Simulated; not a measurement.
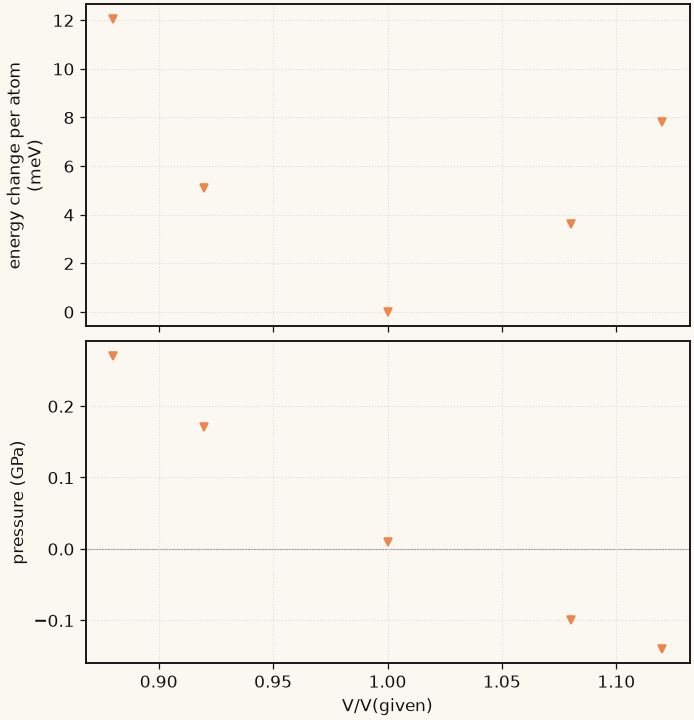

The plot gives the computed energy change per atom and pressure against V/V(given) for Cs, space group P6_3/mmc (No. 194).

The given structure:
```
Cs
1.0
     5.66536    0.00000    0.00000
    -2.83268    4.90635    0.00000
     0.00000    0.00000    9.29212
Cs
2
Direct
  0.33333 0.66667 0.25000
  0.66667 0.33333 0.75000
```

Method: plane-wave DFT, scalar-relativistic PAW made under PBE with cores redone for the functional, no dispersion; the given relaxed cell is scaled uniformly, energy at zero smearing counts from the unscaled cell, pressure at the given Fermi-Dirac smearing is positive in compression. Level: revPBE, no spin polarisation.

```json
{"setting": "wave cutoff", "value": "420 eV"}
{"setting": "smearing width", "value": "0.1 eV"}
{"setting": "k mesh", "value": "7×7×4"}
```

V(given) is 129.14 Å³/atom.

The points at V/V(given) 0.96 and 1.04 are left out of the plot. What values does the calculation give there?

```json
{"V/V(given)": "0.96", "energy change per atom (meV)": "1.26", "pressure (GPa)": "0.08"}
{"V/V(given)": "1.04", "energy change per atom (meV)": "0.90", "pressure (GPa)": "-0.05"}
```

Time and hardware: 7 timed runs behind this (revPBE equation of state; inputs of 2 atoms) took 1.2 to 1.9 s of wall time each (median 1.4 s), on 2 threads of Intel Xeon 6975P-C (Granite Rapids). The hosts were shared, so the times are rough. The program was a development build.
